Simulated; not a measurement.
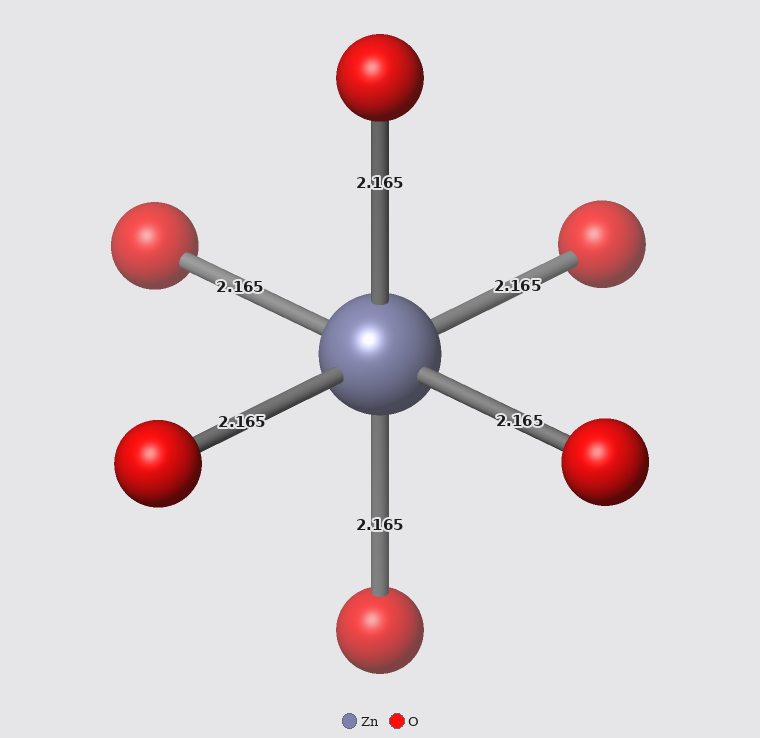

The surroundings of site Zn1 (at 0.000, 0.000, 0.000) in ZnO in space group Fm-3m, with bond lengths in Å.

Source of the atomic positions: coordinates from a relaxation with the program, DFT PBE, scalar-relativistic, plane waves, PAW; the starting structure was generated, so it need not be a known form of this composition.

```yaml
crystal:
  lattice:
    - [4.32987, 0.00000, 0.00000]
    - [0.00000, 4.32987, 0.00000]
    - [0.00000, 0.00000, 4.32987]
  atoms:
    - { symbol: Zn, position: [0.00000, 0.00000, 0.00000] }
    - { symbol: O, position: [0.50000, 0.00000, 0.00000] }
    - { symbol: Zn, position: [0.00000, 0.50000, 0.50000] }
    - { symbol: O, position: [0.50000, 0.50000, 0.50000] }
    - { symbol: Zn, position: [0.50000, 0.00000, 0.50000] }
    - { symbol: O, position: [0.00000, 0.00000, 0.50000] }
    - { symbol: Zn, position: [0.50000, 0.50000, 0.00000] }
    - { symbol: O, position: [0.00000, 0.50000, 0.00000] }
```

Bond valence s = exp((R0 − d)/b), R0 fitted to published crystal structures with b = 0.37 Å; R0 in Å: Zn2+–O 1.689.

> Calculate the bond-valence sum of Zn1 from the bonds drawn.

6 × 0.276 = 1.66 v.u., against a formal valence of 2: underbonded (bonds long for this ion) by 0.34.

> And over the whole structure?

```csv
site,"x, y, z",formal valence,bond-valence sum,difference
Zn1,"0.000, 0.000, 0.000",+2,1.69,-0.31
O1,"0.500, 0.000, 0.000",−2,1.69,-0.31
```

These sums include all anions within 5 Å. The global instability index (root mean square of the differences over all atoms) is 0.31 v.u.: above 0.2, which by the usual rule of thumb marks a strained structure, or a parameter that doesn't suit the bond. Cells relaxed with PBE tend to have slightly long bonds, which would lower such sums; a cell held at other lengths needn't follow.

Run time: the PBE cell relaxation behind this (2 atoms in its input) took 3.5 s of wall time on one thread of Arm Neoverse V1, with a peak memory of 0.3 GiB. Launch command: `dft run input.yaml --threads 1 --pin off --max-ram 2560MiB --backend cpu --events-out ev --progress --plain --runs-dir out`. The host was shared, and the program was a development build.
